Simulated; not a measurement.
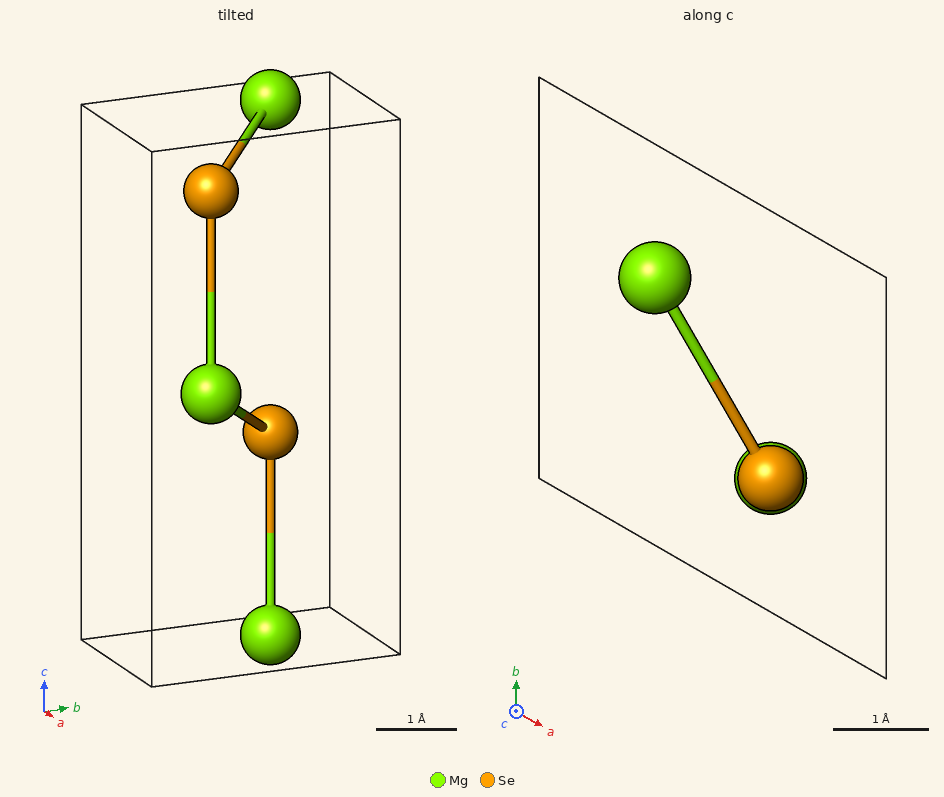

A ball-and-stick rendering, viewed slightly off an axis and along the c axis. The frame is the conventional unit cell; atoms at its boundary are shown with their periodic copies.

MgSe, wurtzite, space group P6_3mc (No. 186), a = 4.223 Å, b = 4.223 Å, c = 6.812 Å, α = 90.00°, β = 90.00°, γ = 120.00°. The cell started as a structure type filled with these elements by a generator (whether the compound takes this form wasn't checked). Earlier steps of the study may have refined or changed the cell and positions. It went into a calculation with the program.

This one geometry was computed with an electronic-structure code (DFT, plane waves, PAW) at three levels of theory: PBE, HSE06 and r2SCAN. It was relaxed beforehand with r2SCAN.

### How does the band gap change with the level of theory?

PBE: a gap of 2.66 eV, direct; r2SCAN: a gap of 3.35 eV, direct; HSE06: a gap of 3.63 eV, direct.

### Collect the results in a table.

| level | cutoff (eV) | k-mesh of the run's cell | gap (eV) | pressure (GPa) |
| --- | --- | --- | --- | --- |
| PBE | 420 | 12×12×4 | 2.66 | 1.1 |
| HSE06 | 420 | 6×6×4 | 3.63 | 0.1 |
| r2SCAN | 500 | 12×12×4 | 3.35 | 0.0 |

Gaps are taken on the k-mesh, the band path or extra points of each run.

Wall-clock times with 4 atoms in the input: PBE single point, 6.7 s; r2SCAN single point, 14 s; HSE06 single point, 2.1 min. They ran on 4 threads of Intel Xeon at 2.7 GHz. The times give a sense of scale, and aren't a controlled comparison. The hosts were shared, so the times are rough. The program was a development build.
